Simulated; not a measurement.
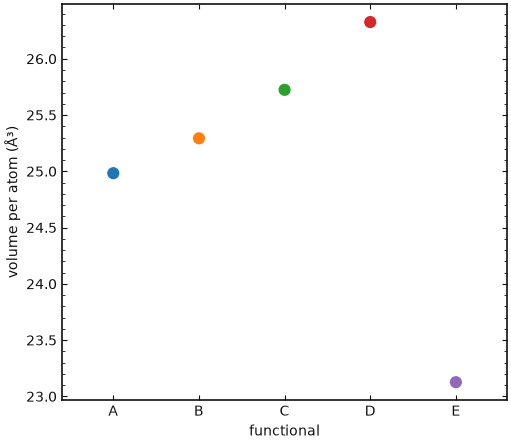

The figure shows the volume per atom by functional for KF. The labels are replaced by letters. In alphabetical order the cases are: HSE06; LDA; PBE; PBEsol; r2SCAN.

How it was computed, with an electronic-structure code: relaxed lattice of one prototype by several density functionals, zero stress, symmetry kept, spin-unpolarised plane waves.

```csv
setting,value
prototype,zincblende
atoms in cell,2
periodic directions,3
```

### Which letter stands for which functional?

A: PBEsol (25.0 Å³); B: r2SCAN (25.3 Å³); C: HSE06 (25.7 Å³); D: PBE (26.3 Å³); E: LDA (23.1 Å³).

Cost: 5 timed runs behind this (inputs of 2 atoms) took 3.1 to 20 s of wall time each (median 6.5 s), on 2 threads of Arm Neoverse V1. The hosts were shared, so the times are rough. The program was a development build.
